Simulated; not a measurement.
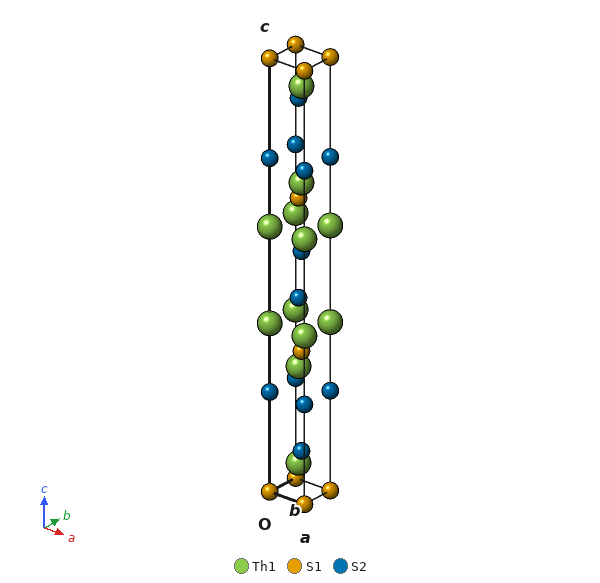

For Th2S3, the geometry relaxed at fixed volume with DFT PBE, scalar-relativistic, plane waves, PAW; the starting structure was generated, so it need not be a known form of this composition: one unit cell; atoms that symmetry makes equivalent share a colour (atoms on faces, edges and corners are repeated). Geometry calculated from the standardised cell; symmetry tolerance 0.002 Å.

a = 4.111 Å, b = 4.111 Å, c = 30.269 Å, α = 90.00°, β = 90.00°, γ = 120.00°; space group R-3m, No. 166, hexagonal axes.

One atom of each site: Th1 (2/3, 1/3, 0.722); S1 (0, 0, 0); S2 (1/3, 2/3, 0.897).

> Give the multiplicity, Wyckoff letter and site symmetry of each site.

```json
{"site": "Th1", "Wyckoff": "6c", "symmetry": "3m"}
{"site": "S1", "Wyckoff": "3a", "symmetry": "-3m"}
{"site": "S2", "Wyckoff": "6c", "symmetry": "3m"}
```

> How many free positional parameters does the structure have?

2: Th1 1, S1 0, S2 1.

The PBE fixed-volume relaxation behind this (5 atoms in its input) needed 95 s of wall time on 4 threads (processor not recorded). The program was a development build.
